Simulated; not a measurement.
A series of calculations on HC18

### Relaxation

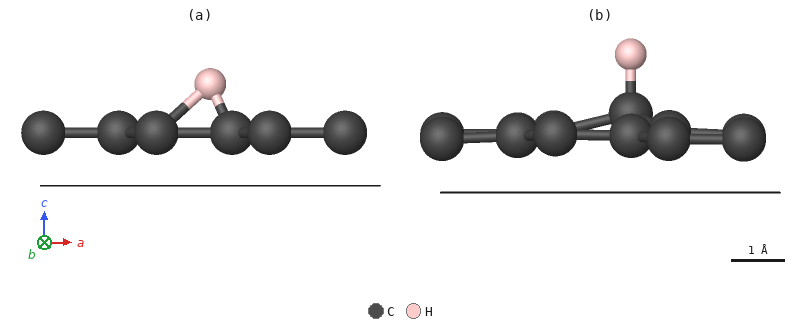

The structure of a slab of composition HC₁₈ before (left) and after (right) a relaxation, at one scale.

Style: ball-and-stick. Shown: the cell of the calculation, outlined in the plane, without the vacuum (origin shifted), along the b axis.

It is H on graphene monolayer, set down by a guess. The run prepares the start of a later molecular dynamics calculation, from a guessed geometry.

Theory: DFT PBE-D3(BJ), scalar-relativistic, plane waves, PAW. (plane-wave cutoff 420 eV; k-point mesh 2 × 2 × 1; occupations fermi dirac; smearing width 0.02 eV; collinear spin; atoms relaxed in a fixed cell; force threshold 0.08 eV/Å; at most 25 steps)

### Summarise the run.

The largest move relative to the structure's centre is that of the H atom, 0.77 Å at 43° to the normal (+c side). Largest moves by element: H 0.77 Å, C 0.36 Å. The cell stays as it was. Some distances before and after: C–H 1.423 → 2.071 Å, C–C 1.424 → 1.496 Å, C–H 1.077 → 1.123 Å, C–C 1.424 → 1.407 Å. Bond angles that change, for instance: C–C–H 67.7° → 103.6°, C–C–H 83.1° → 103.4°, C–C–H 119.9° → 103.5°. The energy falls by 1.198 eV per cell of the calculation in 7 accepted moves (8 points after the start). The largest force component goes from 3.7 to 0.077 eV/Å. The line search rejected the trial step at point 5 of the run, counted from 0. The program noted that the starting moments weren't kept. Cost: 2.1 min on 1 thread of Intel(R) Xeon(R) Platinum 8375C CPU @ 2.90GHz (Ice Lake), on a shared host, peak memory 0.84 GiB.

Limits of the set-up: the program's low-accuracy preset was used; the periodic images lie only 7.4 Å apart, so the values are limited by the cell's size.

### Dynamics

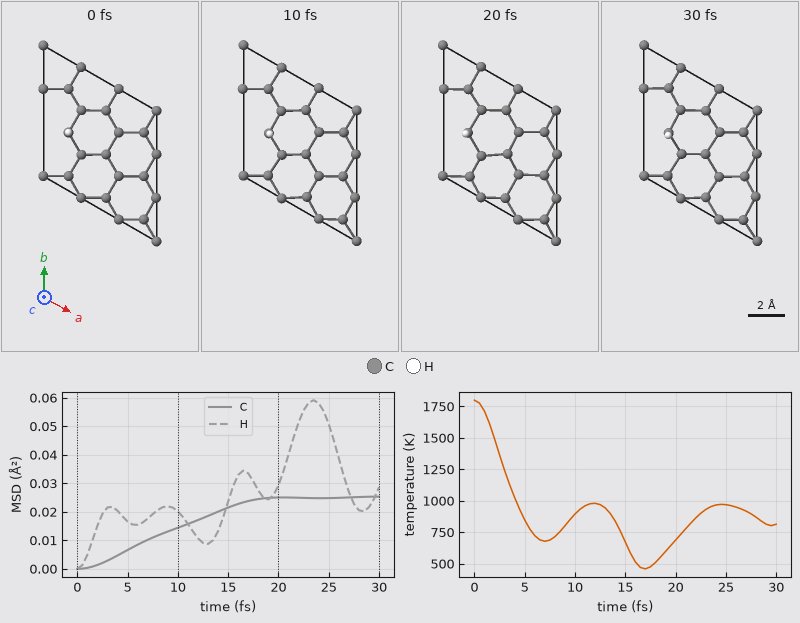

A Born-Oppenheimer molecular dynamics run of H on graphene monolayer (19 atoms in the cell), 30 fs long. Frames and the history of the run. The picture is a ball-and-stick view of the simulation cell, with the vacuum cut short, seen along the c axis. Bonds to atoms that aren't drawn are left out.

Method: DFT PBE-D3(BJ), scalar-relativistic, plane waves, PAW. Run with plane-wave cutoff 420 eV; k-point mesh 2 × 2 × 1; Fermi-Dirac smearing 0.02 eV; spin collinear; low-accuracy preset; constant energy (NVE); velocities drawn for 1800 K; time step 0.5 fs.

Input file:
```yaml
accuracy: low
crystal:
  lattice:
    - [7.398, 0.0, 0.0]
    - [-3.699, 6.406856, 0.0]
    - [0.0, 0.0, 11.0]
  atoms:
    - { symbol: C, position: [-0.00344165, 0.00087576, 0.08830454], spin: 0.08 }
    - { symbol: C, position: [0.22000137, 0.11272698, 0.08574465] }
    - { symbol: C, position: [-0.00810446, 0.33197492, 0.09144972], spin: 0.09 }
    - { symbol: C, position: [0.21882742, 0.44547552, 0.12332063] }
    - { symbol: C, position: [-0.00342127, 0.6677641, 0.0883401], spin: 0.08 }
    - { symbol: C, position: [0.22001582, 0.77939614, 0.08563684] }
    - { symbol: C, position: [0.33054165, 0.0013334, 0.08049039] }
    - { symbol: C, position: [0.55219852, 0.11215479, 0.0792862] }
    - { symbol: C, position: [0.33234852, 0.33202671, 0.09190991], spin: 0.09 }
    - { symbol: C, position: [0.55162702, 0.44435428, 0.08571059] }
    - { symbol: C, position: [0.33238077, 0.67245501, 0.09164603], spin: 0.09 }
    - { symbol: C, position: [0.55164304, 0.77939192, 0.08553184] }
    - { symbol: C, position: [0.66301616, 0.00131701, 0.08031306] }
    - { symbol: C, position: [0.88494536, 0.11270106, 0.0854459] }
    - { symbol: C, position: [0.66301445, 0.33381246, 0.08042475] }
    - { symbol: C, position: [0.88495329, 0.44432803, 0.08552832] }
    - { symbol: C, position: [0.66349876, 0.66780291, 0.08830863], spin: 0.08 }
    - { symbol: C, position: [0.88554199, 0.77881155, 0.08806393] }
    - { symbol: H, position: [0.21889594, 0.44580284, 0.22545328] }
magnetization:
  spin_polarized: true
basis:
  ecutwfc: 420.0
kpoints:
  mp_grid: { grid: [2, 2, 1] }
hamiltonian:
  xc: pbe
  dispersion: d3bj
scf:
  occupations: { method: fermi_dirac, width: 0.02 }
  lower_state_search: "off"
md:
  timestep: 0.5
  n_steps: 60
  ensemble: nve
  temperature: 1800.0
  initial_velocities: maxwell_boltzmann
  seed: 135869
```

Command:
```bash
dft run input.yaml --threads 1 --pin off --max-ram 3072MiB --backend cpu --events-out ev --progress --plain --runs-dir out
```

**What happens in this trajectory?**

The mean temperature in the second half is 770 K (standard deviation 172 K). The first frame carries almost no forces, so kinetic energy first flows into potential energy: the temperature drops from 1800 to 679 K within 7 fs, and without a thermostat its mean stays below the start. The potential energy still changes at the end, so equilibrium isn't shown. The potential energy in the second half lies on average 126 meV per atom above the first frame. Root-mean-square distances from the starting positions over the second half, with the common drift of all atoms taken out: H 0.19 Å, C 0.16 Å. The run lasts only 30 fs, too short to tell vibration from diffusion.

Limits of the set-up: the program's low-accuracy preset was used; the periodic images lie only 7.4 Å apart, so the values are limited by the cell's size.

Cost: 18 min on 1 thread of Intel(R) Xeon(R) Platinum 8375C CPU @ 2.90GHz (Ice Lake), on a shared host, peak memory 0.87 GiB.

### Dynamics

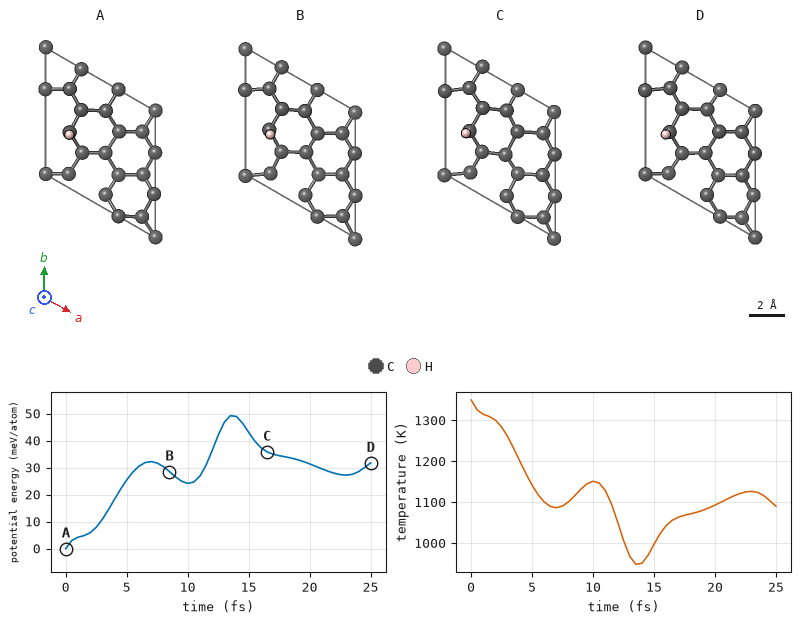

A Born-Oppenheimer molecular dynamics run of H on graphene monolayer (19 atoms in the cell), 25 fs long. It starts from the last geometry of an earlier run, with fresh velocities. Frames (A at 0 fs, B at 8.5 fs, C at 16.5 fs, D at 25 fs) and the history of the run. A ball-and-stick model of the simulation cell, with the vacuum cut short, seen along the c axis. Bonds to atoms that aren't drawn are left out.

Theory: DFT PBE-D3(BJ), scalar-relativistic, plane waves, PAW. Run with plane-wave cutoff 420 eV; k-point mesh 2 × 2 × 1; Fermi-Dirac smearing 0.02 eV; spin collinear; low-accuracy preset; constant energy (NVE); velocities drawn for 1350 K; time step 0.5 fs.

Input
```yaml
accuracy: low
crystal:
  lattice:
    - [7.398, 0.0, 0.0]
    - [-3.699, 6.406856, 0.0]
    - [0.0, 0.0, 11.0]
  atoms:
    - { symbol: C, position: [0.00353917, 0.00501676, 0.06786591] }
    - { symbol: C, position: [0.21208501, 0.10969177, 0.07715382] }
    - { symbol: C, position: [-0.01070279, 0.33875573, 0.09358448] }
    - { symbol: C, position: [0.2203496, 0.44174071, 0.13427977] }
    - { symbol: C, position: [-0.00058, 0.67131159, 0.08146002] }
    - { symbol: C, position: [0.22210432, 0.78521609, 0.10648701] }
    - { symbol: C, position: [0.32764521, -0.00638059, 0.08783945] }
    - { symbol: C, position: [0.54903742, 0.11357834, 0.07072331] }
    - { symbol: C, position: [0.33477952, 0.33811623, 0.08361409] }
    - { symbol: C, position: [0.54637585, 0.44256678, 0.08184798] }
    - { symbol: C, position: [0.32597837, 0.67076611, 0.11886519] }
    - { symbol: C, position: [0.55027418, 0.77663625, 0.10730815] }
    - { symbol: C, position: [0.66563338, 0.00218672, 0.09778893] }
    - { symbol: C, position: [0.88034035, 0.10541764, 0.07908659] }
    - { symbol: C, position: [0.66641472, 0.32911678, 0.06750824] }
    - { symbol: C, position: [0.89170868, 0.4450284, 0.06919413] }
    - { symbol: C, position: [0.67189094, 0.67377322, 0.08678279] }
    - { symbol: C, position: [0.88286171, 0.77825015, 0.07411927] }
    - { symbol: H, position: [0.21712203, 0.42094516, 0.22482056], spin: 1.0 }
magnetization:
  spin_polarized: true
basis:
  ecutwfc: 420.0
kpoints:
  mp_grid: { grid: [2, 2, 1] }
hamiltonian:
  xc: pbe
  dispersion: d3bj
scf:
  occupations: { method: fermi_dirac, width: 0.02 }
  lower_state_search: "off"
md:
  timestep: 0.5
  n_steps: 50
  ensemble: nve
  temperature: 1350.0
  initial_velocities: maxwell_boltzmann
  seed: 503701
```

Command:
```bash
dft run input.yaml --threads 1 --pin off --max-ram 3072MiB --backend cpu --events-out ev --progress --plain --runs-dir out
```

**What do the frames and curves show?**

The mean temperature in the second half is 1063 K (standard deviation 56 K). The potential energy in the second half lies on average 35.1 meV per atom above the first frame. Root-mean-square distances from the starting positions over the second half, with the common drift of all atoms taken out: H 0.26 Å, C 0.18 Å. The run lasts only 25 fs, too short to tell vibration from diffusion. The total energy stays between −0.24 and 0.046 meV per atom of its start. A straight-line fit has a slope that amounts to −0.028 meV per atom over 25 fs (under 0.1 % of the mean kinetic energy), and the ripple about it is 0.5 % of the kinetic energy's fluctuation. With a drift under 2 % and a ripple under 7 %, the integration is accurate.

Limits of the set-up: the program's low-accuracy preset was used; the periodic images lie only 7.4 Å apart, so the values are limited by the cell's size.

Cost: 15 min on 1 thread of Intel(R) Xeon(R) Platinum 8375C CPU @ 2.90GHz (Ice Lake), on a shared host, peak memory 0.88 GiB.
